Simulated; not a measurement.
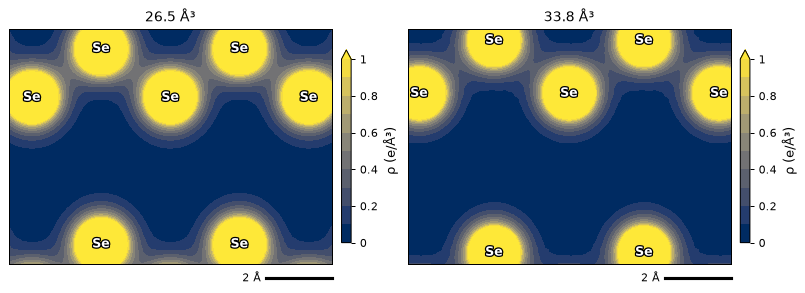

Se. The valence pseudo-density of cells scaled evenly to different volumes (given per atom above each panel), on the (11̄0) plane of each (indices in the axes of the cell below), at one length scale and on one colour scale.

A generated structure, not necessarily the stable one.

The calculation used an electronic-structure code, DFT, PBEsol, plane waves (420 eV) with PAW, scalar-relativistic.

The density is the valence pseudo-density of a PAW calculation; it isn't the true density close to the nuclei.

The largest cell:

```cif
data_structure
_symmetry_space_group_name_H-M 'P 1'
_symmetry_Int_Tables_number 1
_cell_length_a 4.5704
_cell_length_b 4.5704
_cell_length_c 4.5704
_cell_angle_alpha 60.000
_cell_angle_beta 60.000
_cell_angle_gamma 60.000
_cell_volume 67.51
loop_
_atom_site_label
_atom_site_type_symbol
_atom_site_fract_x
_atom_site_fract_y
_atom_site_fract_z
_atom_site_occupancy
Se1 Se 0.12500 0.12500 0.12500 1
Se2 Se 0.87500 0.87500 0.87500 1
```

| volume (Å³/atom) | Se–Se contact in the plane (Å) | ρ at its midpoint (e/Å³) | pressure (GPa) | 
| --- | --- | --- | --- |
| 26.52 | 2.583 | 0.427 | 7.2 | 
| 30.14 | 2.695 | ? | ? | 
| 33.75 | 2.799 | 0.305 | −4.0 | 

### Estimate the missing row, and compare with the calculation.

Over the known rows ln ρ falls by 1.56 per Å of Se–Se distance (the line through the two), which gives 0.359 e/Å³ at 2.695 Å; the calculation gives 0.359 e/Å³. For the pressure, a straight line in volume between the neighbouring rows gives 1.6 GPa; the calculation gives 0.0, lower because pressure rises ever faster on compression.

Timing: 3 timed runs behind this (PBEsol equation of state; inputs of 2 atoms) took 1.7 to 2.3 s of wall time each, on 2 threads of Arm Neoverse V1. The hosts were shared, so the times are rough. The program was a development build.
